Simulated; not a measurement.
Consider Hf3ZrTe8.

Input file:

```
crystal:
  lattice:
    - [3.9753494177, 0.0, 0.0]
    - [-1.9876747089, 3.4427535847, 0.0]
    - [0.0, 0.0, 28.6239615]
  atoms:
    - { symbol: Zr, position: [0.0, 0.0, 0.5] }
    - { symbol: Hf, position: [0.0, 0.0, 0.748851] }
    - { symbol: Hf, position: [0.0, 0.0, 0.0] }
    - { symbol: Hf, position: [0.0, 0.0, 0.251149] }
    - { symbol: Te, position: [0.3333333333, 0.6666666667, 0.810836] }
    - { symbol: Te, position: [0.3333333333, 0.6666666667, 0.061957] }
    - { symbol: Te, position: [0.3333333333, 0.6666666667, 0.313081] }
    - { symbol: Te, position: [0.3333333333, 0.6666666667, 0.562901] }
    - { symbol: Te, position: [0.6666666667, 0.3333333333, 0.938043] }
    - { symbol: Te, position: [0.6666666667, 0.3333333333, 0.189164] }
    - { symbol: Te, position: [0.6666666667, 0.3333333333, 0.437099] }
    - { symbol: Te, position: [0.6666666667, 0.3333333333, 0.686919] }
basis:
  ecutwfc: 420
kpoints:
  mp_grid: { grid: [12, 12, 2] }
  band_path:
    path:
      - [[0.0, 0.0, 0.0], [0.5, 0.0, 0.0], [0.33333333, 0.33333333, 0.0], [0.0, 0.0, 0.0], [0.0, 0.0, 0.5], [0.5, 0.0, 0.5], [0.33333333, 0.33333333, 0.5], [0.0, 0.0, 0.5]]
      - [[0.5, 0.0, 0.5], [0.5, 0.0, 0.0]]
      - [[0.33333333, 0.33333333, 0.5], [0.33333333, 0.33333333, 0.0]]
    npoints: 10
hamiltonian:
  xc: pbe
scf:
  occupations: { method: gaussian, width: 0.1 }
  n_extra_bands: 30
output:
  forces: true
  stress: true
  eigenvalues: true
  populations: true
  dos: { projected: true, de: 0.02, nscf_kmesh: { grid: [15, 15, 3] } }
  bader: false
  write_density: true
  write_potential: true
  elf: true
  volumetric_format: npy
```

Launched as:

```sh
dft run input.yaml --threads 4 --pin off --max-ram 8192MiB --backend cpu --events-out ev --progress --plain --runs-dir out
```

Below, planes, directions and counts refer to the conventional cell (a = 3.98 Å, b = 3.98 Å, c = 28.62 Å, α = 90.00°, β = 90.00°, γ = 120.00°).

Space group P-3m1; a structure generated by program, which may or may not match a known phase.

The calculation used DFT PBE, scalar-relativistic, plane waves, PAW.

What can the converged valence pseudo-density and electron localisation function tell about the bonding?

Answer. Hf–Te (2.90 Å): ρ at the midpoint is about 0.35 e/Å³; the ELF peaks at about 0.70 in the valence shell of Te, 1.3 Å from its nucleus, and is about 0.60 at the midpoint.
Zr–Te (2.92 Å): ρ is about 0.33 e/Å³ halfway; the ELF peaks at about 0.70 in the valence shell of Te, 1.3 Å from its nucleus, and is about 0.55 at the midpoint.

Does the calculation make it a metal, or give it a gap?

Answer. It has no gap at the Fermi level in this calculation.

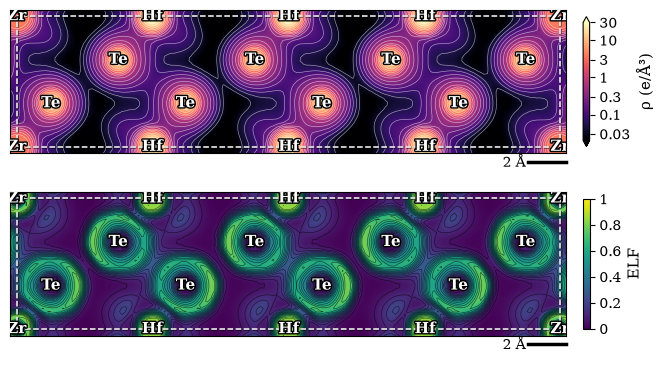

Computed valence pseudo-density and electron localisation function on the (110) plane of the conventional cell, in this order. 

The PBE single point behind this (12 atoms in its input) needed 3.1 min (wall time) on 4 threads of Arm Neoverse V1, with a peak memory of 3.5 GiB. The host was shared, and the program was a development build.
